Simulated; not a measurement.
System: GaN.

Computed with an electronic-structure code: relaxed lattice of one prototype by several density functionals, zero stress, symmetry kept, spin-unpolarised plane waves.

prototype wurtzite; atoms in cell 4; periodic directions 3.

What does the calculation give for the volume per atom by functional? The cases: PBE; PBEsol; HSE06; LDA; r2SCAN.

The least value, 11.051 Å³, is that of LDA, and the largest, 11.758 Å³, that of PBE.

```
functional  volume per atom (Å³)  lattice constant a (Å)  lattice constant c (Å)
       PBE                11.758                   3.218                   5.243
    PBEsol                11.371                   3.183                   5.185
     HSE06                11.370                   3.185                   5.177
       LDA                11.051                   3.152                   5.138
    r2SCAN                11.372                   3.183                   5.184
```

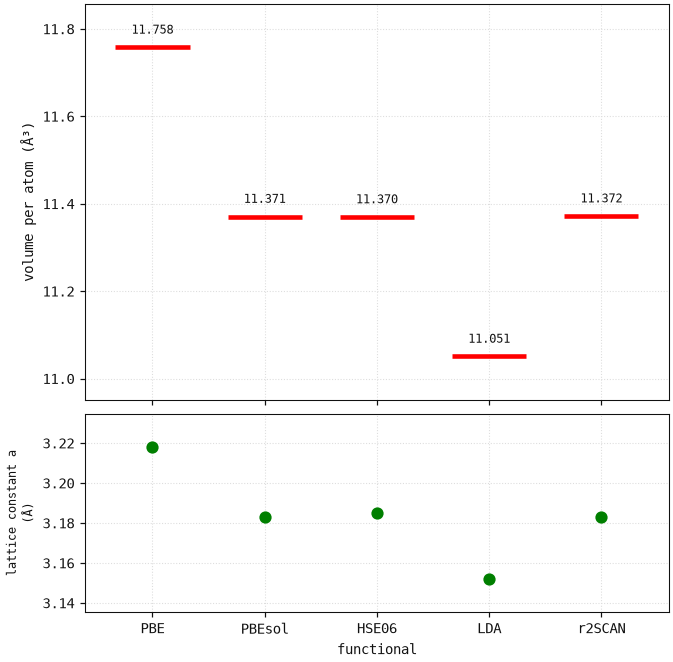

Wall times with 4 atoms in the input: LDA relaxation, 9.6 s; PBEsol relaxation, 12 s; PBE relaxation, 18 s; r2SCAN relaxation, 21 s; HSE06 relaxation, 67 s. They ran on 4 threads of Arm Neoverse V1. Each time covers all that its run computed. The hosts were shared, so the times are rough. The program was a development build.
